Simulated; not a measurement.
Given this structure, the end point of a relaxation at fixed volume with DFT PBE, scalar-relativistic, plane waves, PAW; the starting structure was generated, so it need not be a known form of this composition, written in its standard cell:

```cif
data_structure
_symmetry_space_group_name_H-M 'P 1'
_symmetry_Int_Tables_number 1
_cell_length_a 4.2318
_cell_length_b 17.1615
_cell_length_c 4.0737
_cell_angle_alpha 90.000
_cell_angle_beta 90.000
_cell_angle_gamma 90.000
_cell_volume 295.85
loop_
_atom_site_label
_atom_site_type_symbol
_atom_site_fract_x
_atom_site_fract_y
_atom_site_fract_z
_atom_site_occupancy
Th1 Th 0.00000 0.39198 0.75000 1
Th2 Th 0.50000 0.10802 0.25000 1
Ge1 Ge 0.00000 0.04807 0.75000 1
Ge2 Ge 0.50000 0.45193 0.25000 1
Ge3 Ge 0.50000 0.25088 0.75000 1
Ge4 Ge 0.00000 0.24912 0.25000 1
Th3 Th 0.50000 0.89198 0.75000 1
Th4 Th 0.00000 0.60802 0.25000 1
Ge5 Ge 0.50000 0.54807 0.75000 1
Ge6 Ge 0.00000 0.95193 0.25000 1
Ge7 Ge 0.00000 0.75088 0.75000 1
Ge8 Ge 0.50000 0.74912 0.25000 1
```

**Predict the [100] zone-axis pattern (200 kV, kinematic, B = 0.5 Å²).**

The spots form a rectangular net whose two shortest vectors correspond to d = 8.58 Å and 4.07 Å, 90.0° apart. They are 0 2 0 and 0 0 1 (itself extinct). The pattern has symmetry 2mm. The lattice centring (C) removes all reflections that break h + k = 2n; a screw axis and a glide plane both extinguish reflections such as 0 0 1, 0 0 3; reflections such as 0 4 -1, 0 4 1, 0 10 0 are allowed by the space group alone, but for these atoms absent or too weak to see.

Strongest reflections with d > 1.37 Å, one of each family (|F|² from tabulated Gaussian fits of the electron scattering factors, times a small damping for the curvature of the Ewald sphere):

```json
{"hkl": "0 0 2", "d (Å)": "2.037", "I (strongest = 100)": "100"}
{"hkl": "0 6 0", "d (Å)": "2.860", "I (strongest = 100)": "69"}
{"hkl": "0 6 1", "d (Å)": "2.341", "I (strongest = 100)": "55"}
{"hkl": "0 2 1", "d (Å)": "3.680", "I (strongest = 100)": "45"}
{"hkl": "0 8 1", "d (Å)": "1.898", "I (strongest = 100)": "28"}
{"hkl": "0 6 2", "d (Å)": "1.659", "I (strongest = 100)": "24"}
```

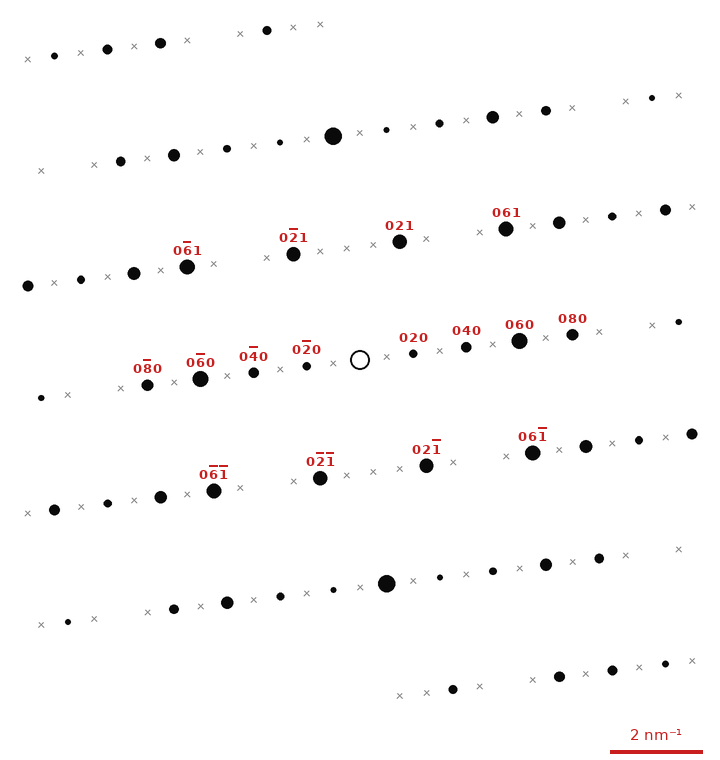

Calculated pattern, seen from the source side with [100] pointing towards the source; crosses mark the places of extinct reflections.

The PBE fixed-volume relaxation behind this (6 atoms in its input) took 78 s of wall time on 4 threads of Intel Xeon Platinum 8175M (Skylake/Cascade Lake), with a peak memory of 0.98 GiB. Launch command: `dft run input.yaml --threads 4 --pin off --max-ram 6144MiB --backend cpu --events-out ev --progress --plain --runs-dir out`. The host was shared, so the time is rough. The program was a development build.
